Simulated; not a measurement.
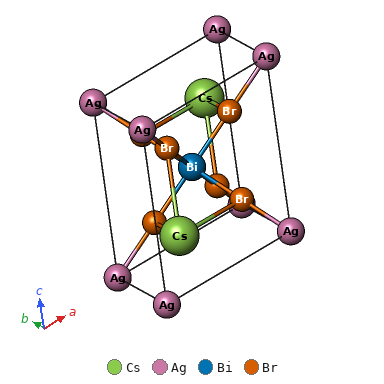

System: Cs₂AgBiBr₆, space group Fm-3m (No. 225) (cell built by us, not taken from a database). The picture shows the cell.

Input of the run:
```
crystal:
  lattice:
    - [0.0, 5.6726964786, 5.6726964786]
    - [5.6726964786, 0.0, 5.6726964786]
    - [5.6726964786, 5.6726964786, 0.0]
  atoms:
    - { symbol: Cs, position: [0.25, 0.25, 0.25] }
    - { symbol: Cs, position: [0.75, 0.75, 0.75] }
    - { symbol: Ag, position: [0.0, 0.0, 0.0] }
    - { symbol: Bi, position: [0.5, 0.5, 0.5] }
    - { symbol: Br, position: [0.2481704949, 0.7518295051, 0.7518295051] }
    - { symbol: Br, position: [0.2481704949, 0.7518295051, 0.2481704949] }
    - { symbol: Br, position: [0.7518295051, 0.2481704949, 0.7518295051] }
    - { symbol: Br, position: [0.7518295051, 0.2481704949, 0.2481704949] }
    - { symbol: Br, position: [0.7518295051, 0.7518295051, 0.2481704949] }
    - { symbol: Br, position: [0.2481704949, 0.2481704949, 0.7518295051] }
kpoints:
  mp_grid: { grid: [4, 4, 4] }
hamiltonian:
  xc: pbe
scf:
  occupations: { method: fixed }
dielectric: {}
```

Run as:
```bash
dft run input.yaml --threads 4 --pin off --max-ram 7372MiB --backend cpu --events-out ev --progress --plain --runs-dir out
```

Computed with an electronic-structure code: Born effective charges by linear response at the zone centre, in units of the proton charge, Cartesian axes of the given cell; DFT, PBE, plane waves, PAW. Level: PBE, no spin polarisation.

```json
{"setting": "periodic directions", "value": "3"}
{"setting": "potentials", "value": "PAW"}
{"setting": "wave cutoff", "value": "420 eV"}
{"setting": "k mesh", "value": "4×4×4"}
```

Predict the mean Born effective charge of each atom. The cases: Cs 1; Cs 2; Ag; Bi; Br 1; Br 2; Br 3; Br 4; Br 5; Br 6.

The largest in size is that of Bi, 4.77 e, and the charges add up to 0.00 e. Br 1, Br 2, Br 3, Br 4, Br 5 and Br 6 are equally anisotropic; for Br 1: its diagonal components run from −3.15 to −0.76 e.

```json
{"atom": "Cs 1", "mean Born effective charge (e)": "1.347", "Born charge xx (e)": "1.347", "Born charge zz (e)": "1.347"}
{"atom": "Cs 2", "mean Born effective charge (e)": "1.347", "Born charge xx (e)": "1.347", "Born charge zz (e)": "1.347"}
{"atom": "Ag", "mean Born effective charge (e)": "1.882", "Born charge xx (e)": "1.882", "Born charge zz (e)": "1.882"}
{"atom": "Bi", "mean Born effective charge (e)": "4.770", "Born charge xx (e)": "4.770", "Born charge zz (e)": "4.770"}
{"atom": "Br 1", "mean Born effective charge (e)": "-1.558", "Born charge xx (e)": "-3.148", "Born charge zz (e)": "-0.763"}
{"atom": "Br 2", "mean Born effective charge (e)": "-1.558", "Born charge xx (e)": "-0.763", "Born charge zz (e)": "-0.763"}
{"atom": "Br 3", "mean Born effective charge (e)": "-1.558", "Born charge xx (e)": "-0.763", "Born charge zz (e)": "-0.763"}
{"atom": "Br 4", "mean Born effective charge (e)": "-1.558", "Born charge xx (e)": "-3.148", "Born charge zz (e)": "-0.763"}
{"atom": "Br 5", "mean Born effective charge (e)": "-1.558", "Born charge xx (e)": "-0.763", "Born charge zz (e)": "-3.148"}
{"atom": "Br 6", "mean Born effective charge (e)": "-1.558", "Born charge xx (e)": "-0.763", "Born charge zz (e)": "-3.148"}
```

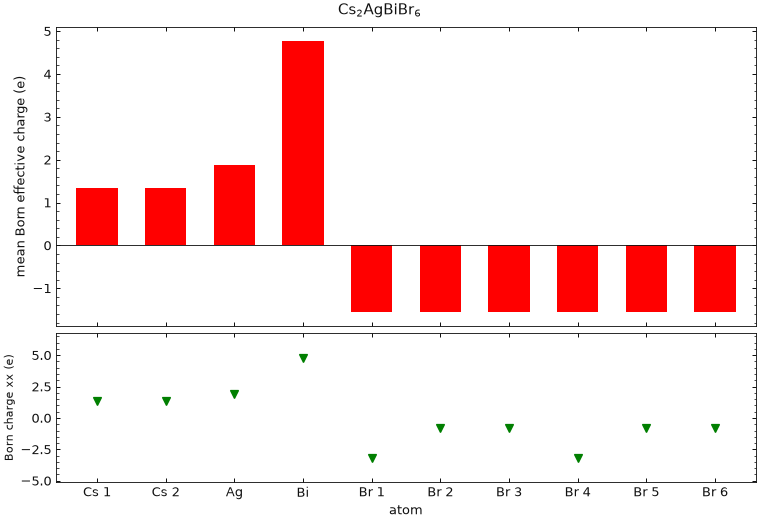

The run behind this (10 atoms in its input) needed 82 s of wall time on 4 threads of Arm Neoverse V2, with a peak memory of 1.9 GiB. The host was shared, and the program was a development build.
